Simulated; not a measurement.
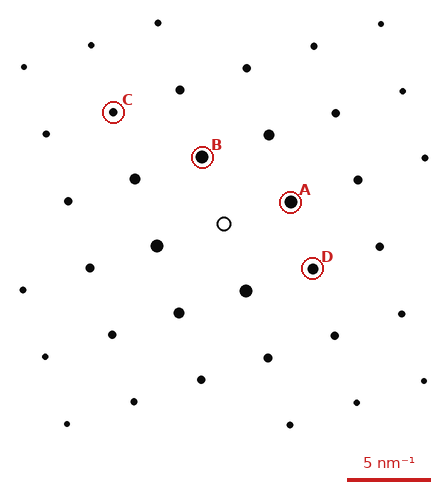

The pattern is a kinematic simulation for 300 kV electrons (no multiple scattering; isotropic B = 0.5 Å²). The zone axis points towards the electron source and the pattern is seen from the source side.

The sample is Ni, space group Pm-3m (No. 221), a = 2.355 Å. Structure: the input geometry of an electronic-structure calculation (not necessarily at equilibrium); the starting structure was generated, so it need not be a known form of this composition.

```cif
data_structure
_symmetry_space_group_name_H-M 'Pm-3m'
_symmetry_Int_Tables_number 221
_cell_length_a 2.3551
_cell_length_b 2.3551
_cell_length_c 2.3551
_cell_angle_alpha 90.000
_cell_angle_beta 90.000
_cell_angle_gamma 90.000
_cell_volume 13.06
loop_
_atom_site_label
_atom_site_type_symbol
_atom_site_symmetry_multiplicity
_atom_site_Wyckoff_symbol
_atom_site_fract_x
_atom_site_fract_y
_atom_site_fract_z
_atom_site_occupancy
Ni1 Ni 1 a 0.00000 0.00000 0.00000 1
```

Spot A is indexed -1 0 0 and spot B 0 -1 0.

Give hkl for C, D.

Answer. C = −A + 2B = 1 -2 0 (d = 1.053 Å). D = A − B = -1 1 0 (d = 1.665 Å).

Give [uvw].

Answer. The cross product of A and B is parallel to [001]; every spot obeys hu + kv + lw = 0.

What are the spacings of A and B and the angle between them?

Answer. d(A) = 2.355 Å, d(B) = 2.355 Å, and the angle is 90.0°.

Timing: the calculation behind this took 7.4 s of wall time on 2 threads (processor not recorded). The program was a development build.
